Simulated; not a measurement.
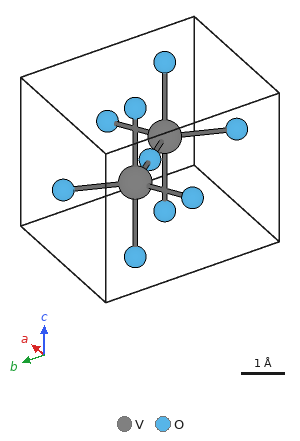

Normal modes of a crystal of V$_{2}$O$_{5}$ (a generated structure), space group P6/mmm (No. 191), at the zone centre. Style: ball-and-stick. Shown: the cell of the calculation, from a free direction.

Level of theory: DFT PBE, scalar-relativistic, plane waves, PAW. Set-up: plane-wave cutoff 420 eV; k-point mesh 6 × 6 × 10; occupations gaussian; smearing width 0.01 eV; no spin polarisation.

Frequencies are those without the non-analytic (LO–TO) term.

List the optical modes.

The calculation's cell holds 7 atoms, so there are 18 optical modes, in 12 levels. The optical modes span 2A₂u + 2B₁g + 3E₁u + B₁u + 2E₂g + E₂u + B₂u. Four levels are unstable (imaginary frequency).

| level | symmetry | frequency (cm⁻¹) | activity |
| --- | --- | --- | --- |
| 1 | A₂u | 564i | infrared-active |
| 2 | B₁g | 418i | silent |
| 3 | E₁u | 253i | infrared-active |
| 4 | B₁u | 39i | silent |
| 5 | E₂g | 280 | Raman-active |
| 6 | E₁u | 305 | infrared-active |
| 7 | E₂u | 329 | silent |
| 8 | B₁g | 335 | silent |
| 9 | A₂u | 507 | infrared-active |
| 10 | E₂g | 514 | Raman-active |
| 11 | E₁u | 563 | infrared-active |
| 12 | B₂u | 913 | silent |

The displacement patterns (one member of each degenerate set), 6 of the levels:

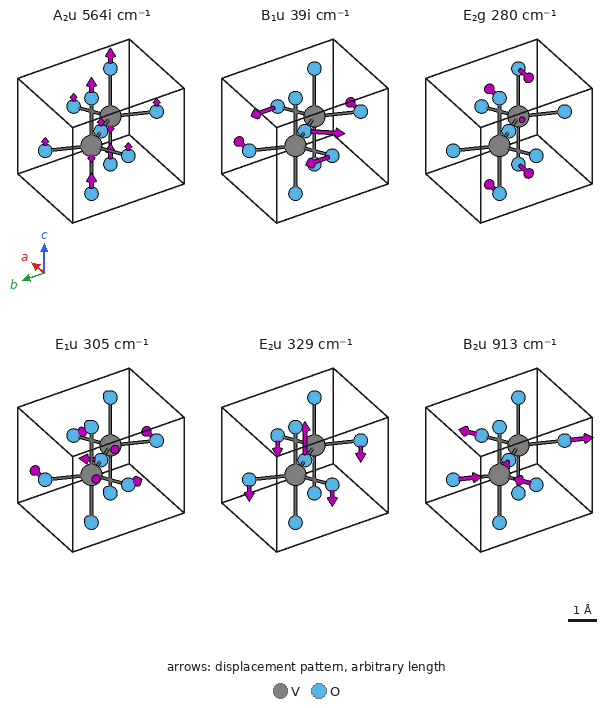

Timing: the PBE phonon run behind this took 8.4 min of wall time on one thread of Arm Neoverse V1, with a peak memory of 1.4 GiB. The command was `dft run input.yaml --threads 1 --pin off --max-ram 2560MiB --backend cpu --events-out ev --progress --plain --runs-dir out`. The host was shared, and the program was a development build.
